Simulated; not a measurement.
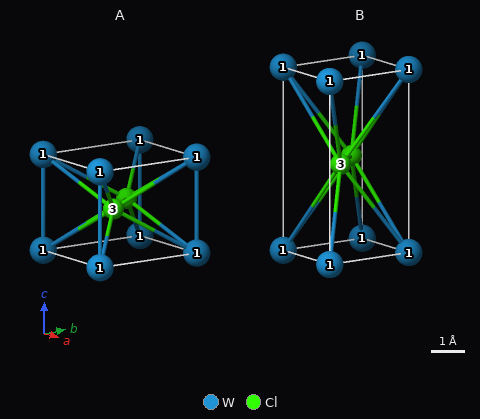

Two geometries of a crystal of WCl₂ (a generated structure, set up in P6/mmm) (coarse preliminary run), drawn at one scale. One is the start of a relaxation, the other its converged end. The picture is a ball-and-stick view of the cell of the calculation, seen slightly off an axis.

Method: DFT PBE, scalar-relativistic, plane waves, PAW. (plane-wave cutoff 420 eV; k-point mesh 6 × 6 × 4; occupations gaussian; smearing width 0.1 eV; collinear spin; cell and atoms relaxed; force threshold 0.04 eV/Å; at most 70 steps)

> Which geometry has the lower energy?

Structure A is the relaxed one. No atom moves by more than 0.005 Å relative to the cell. The volume changes by −21.7 %, with a = b 3.902 → 4.770 Å (+22.3 %), c 5.667 → 2.969 Å (−47.6 %). Some distances before and after: W–W 5.667 → 2.969 Å, Cl–Cl 2.253 → 2.754 Å, Cl–W 3.620 → 3.129 Å. The space group stays P6/mmm (No. 191). The energy falls by 4.556 eV per cell of the calculation in 14 accepted moves (18 points after the start). All forces vanish by symmetry, so only the cell relaxes. The pressure goes from 10.27 to 0.17 GPa. The line search rejected the trial steps at points 12, 13 of the run, counted from 0. The SCF was repeated twice at an unchanged geometry on a basis and grid sized afresh for the cell, which shifted the energy by 33.4 meV per cell of the calculation at most. Cost: 43 s on 1 thread of Intel(R) Xeon(R) 6975P-C (Granite Rapids), on a shared host, peak memory 0.41 GiB.
